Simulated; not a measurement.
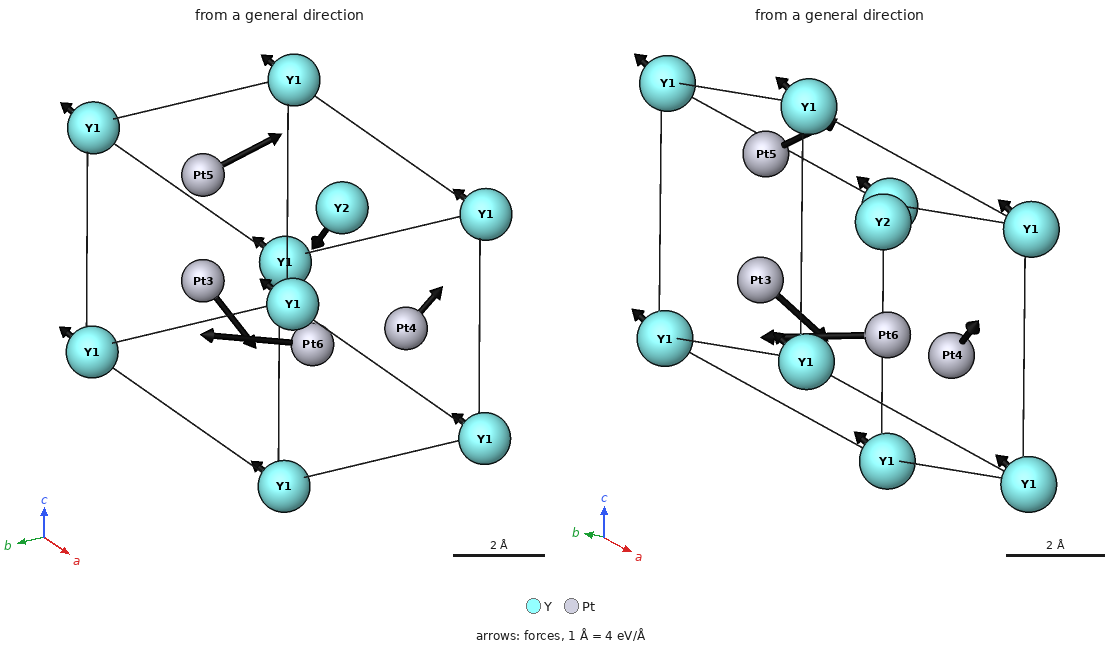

Drawn in the spheres-only manner and seen from two general directions. The parallelepiped is the cell (the run's own, in a reduced setting). The arrows are the computed forces on the atoms.

System: YPt2. Level of theory and settings: DFT, PAW plane waves, BLYP, plane waves up to 420 eV, k-points about 0.37 Å⁻¹ apart, Fermi-Dirac smearing of 0.1 eV, no spin polarisation.

Could this be the end point of a relaxation?

Answer. No. The atoms still feel forces of up to about 8.8 eV/Å, far above a usual threshold of 0.01 to 0.03 eV/Å.

On which atom is the force largest?

Answer. Pt6, about 8.8 eV/Å.

The picture shows a generated cell, made by substituting some atoms of a known structure, with the atoms shaken; the geometry isn't optimised. The program was used for an electronic-structure calculation on it.

The run behind this (6 atoms in its input) took 10 s on 2 threads (processor not recorded). The program was a development build.
